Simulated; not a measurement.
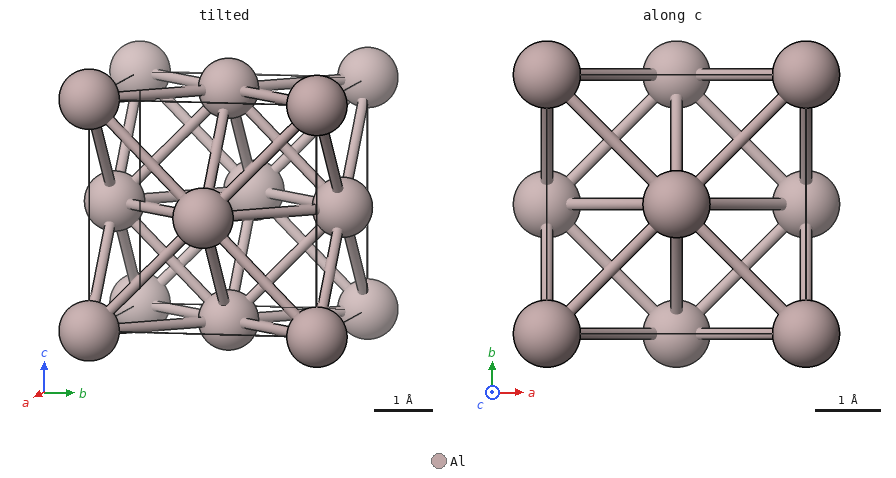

View slightly off an axis and along the c axis, drawn as a ball-and-stick model. The conventional unit cell is drawn as a box.

Al, face-centred cubic (Cu type), space group Fm-3m (No. 225), a = 4.041 Å, b = 4.041 Å, c = 4.041 Å, α = 90.00°, β = 90.00°, γ = 90.00°. Starting structure: a structure type filled with this element by a generator (whether the element takes this form wasn't checked). Earlier steps of the study may have refined or changed the cell and positions. It was run through an electronic-structure code as a DFT input.

This one geometry was computed with an electronic-structure code (DFT, plane waves, PAW) at three levels of theory: LDA, r2SCAN and PBE.

> Which level gives the highest pressure at this volume, and what does that say about its equilibrium volume?

Highest: PBE (0.0 GPa), which points to the largest equilibrium volume. Lowest, with the smallest volume: LDA (-3.3 GPa) and r2SCAN (-3.0 GPa). Levels within 0.5 GPa of each other can't be told apart.

> How does the band gap change with the level of theory?

All levels give a metal.

> Collect the results in a table.

| level | cutoff (eV) | k-mesh of the run's cell | gap (eV) | pressure (GPa) |
| --- | --- | --- | --- | --- |
| LDA | 420 | 26×26×26 | metal | -3.3 |
| r2SCAN | 500 | 26×26×26 | metal | -3.0 |
| PBE | 420 | 26×26×26 | metal | 0.0 |

Gaps are taken on the k-mesh, the band path or extra points of each run.

Wall-clock times: PBE single point, 33 s; LDA single point, 33 s; r2SCAN single point, 73 s. They ran on one thread of Arm Neoverse V2. Launch command: `dft run input.yaml --threads 1 --pin off --max-ram 2560MiB --backend cpu --events-out ev --progress --plain --runs-dir out`. The times give a sense of scale, and aren't a controlled comparison. The hosts were shared, so the times are rough. The program was a development build.
